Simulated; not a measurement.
```xyz
16
Lattice="-14.5904 0.0000 0.0065 0.0000 4.4010 0.0000 1.3298 0.0000 -7.5056" Properties=species:S:1:pos:R:3 pbc="T T T"
As  -13.2475    0.0000   -7.4535
As   -5.9523    2.2005   -7.4568
As   -6.6550    0.0000   -3.7879
As    0.6402    2.2005   -3.7912
As   -9.9490    2.2005   -5.6338
As   -2.6538    0.0000   -5.6371
Sb  -10.5943    0.0000   -1.8651
Sb   -3.2991    2.2005   -1.8684
In   -7.8183    0.0000   -1.3805
In   -0.5231    2.2005   -1.3838
In   -7.3305    2.2005   -5.1541
In   -0.0353    0.0000   -5.1573
In  -10.6532    0.0000   -6.9403
In   -3.3580    2.2005   -6.9435
In  -11.3305    2.2005   -3.3988
In   -4.0353    0.0000   -3.4021
```

Space group Cm; started from the ordered alloy on zincblende lattice prototype, which need not be the ambient phase.

Computed with an electronic-structure code, DFT, r2SCAN, plane waves, PAW.

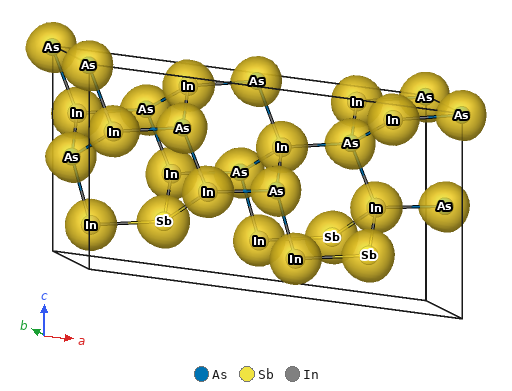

In4SbAs3. Isosurface of the valence pseudo-density at 0.6 e/Å³ (yellow), seen slightly off an axis. Sticks mark near contacts.

The density is the valence pseudo-density of a PAW calculation; it isn't the true density close to the nuclei.

Which contacts does the surface bridge?

At this value the density breaks into separate islands; it holds about 75 % of the electrons treated as valence (semicore included). It bridges none of the near contacts. It is pinched off along the sampled In–As (2.63 Å), In–Sb (2.78 Å) and In–As (2.67 Å) contacts. On the grid the lowest density along these lines, outside the cores, is 0.41 e/Å³ (In–As, 2.63 Å), 0.37 e/Å³ (In–Sb, 2.78 Å) and 0.38 e/Å³ (In–As, 2.67 Å).

Cost: the r2SCAN relaxation behind this (8 atoms in its input) took 3.3 min of wall time on 4 threads of Arm Neoverse V2, with a peak memory of 1.8 GiB. The command was `dft run input.yaml --threads 4 --pin off --max-ram 6451MiB --backend cpu --events-out ev --progress --plain --runs-dir out`. The host was shared with other jobs. The program was a development build.
